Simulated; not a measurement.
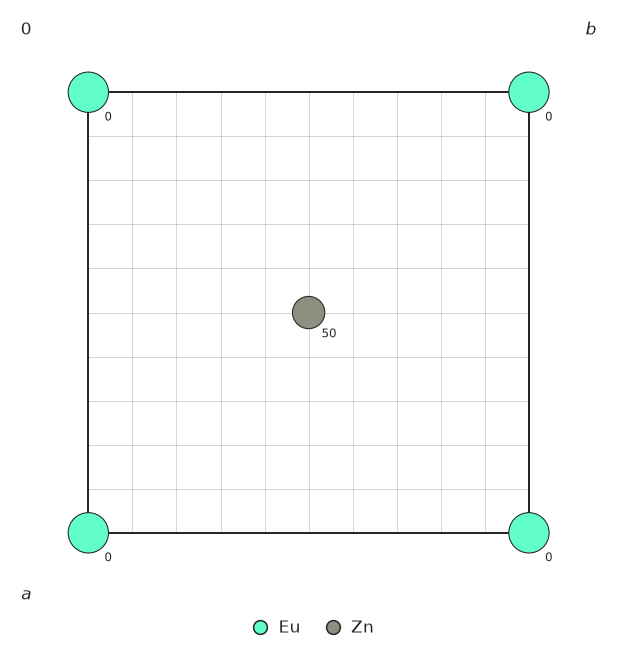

Plan of a unit cell projected along c (a down the page, b across); the numbers are heights in hundredths of c, and atoms on the cell's edges are repeated. The grid marks tenths of a and b. Source: the end point of a relaxation at fixed volume with DFT PBE, scalar-relativistic, plane waves, PAW. Geometry calculated from the standardised cell; symmetry tolerance 0.002 Å.

a = 3.680 Å, b = 3.680 Å, c = 3.642 Å, α = 90.00°, β = 90.00°, γ = 90.00°.

### What does the cell contain?

1 Eu, 1 Zn: EuZn, Z = 1.

### Give the fractional coordinates of all atoms, to two places.

| atom | x | y | z |
| --- | --- | --- | --- |
| Eu | 0.00 | 0.00 | 0.00 |
| Zn | 0.50 | 0.50 | 0.50 |

Time and hardware: the PBE fixed-volume relaxation behind this (4 atoms in its input) took 62 s of wall time on 2 threads (processor not recorded). The program was a development build.
